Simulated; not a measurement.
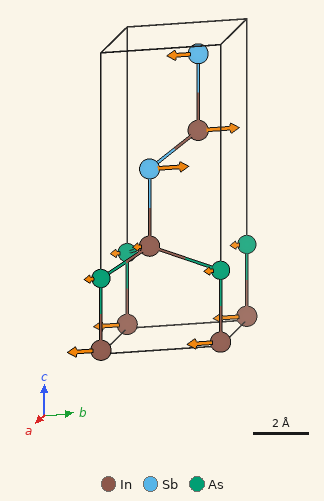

One vibrational mode of solid In3Sb2As (a generated structure) at the zone centre. Displacements are drawn as orange arrows; their common scale and sign are arbitrary. Style: ball-and-stick. Shown: the cell of the calculation, slightly off an axis.

All numbers below come from DFT PBE, scalar-relativistic, plane waves, PAW. Set-up: plane-wave cutoff 420 eV; k-point mesh 12 × 12 × 4; occupations fermi dirac; smearing width 0.15 eV; no spin polarisation.

The frequencies depend somewhat on the k-mesh and the smearing.

**What mode is this, and where does it lie in the spectrum?**

This is the E mode (doubly degenerate; one member of the set is drawn) at 0.92 THz, the lowest optical level, infrared- and Raman-active by symmetry. The In (1b) and Sb (1c) sublattices move against the In (1a) and Sb (1b) and As and In (1c) sublattices, along b; it mainly bends the In–Sb, As–In bonds; the kinetic energy is shared as In 52 %, Sb 46 %, As 2 %. In this calculation the crystal has no gap, so free carriers would screen its infrared response.

Time and hardware: the PBE phonon run behind this needed 19 min of wall time on 4 threads of Intel Xeon Platinum 8375C (Ice Lake), with a peak memory of 4.6 GiB. The host was shared, so the time is rough. The program was a development build.
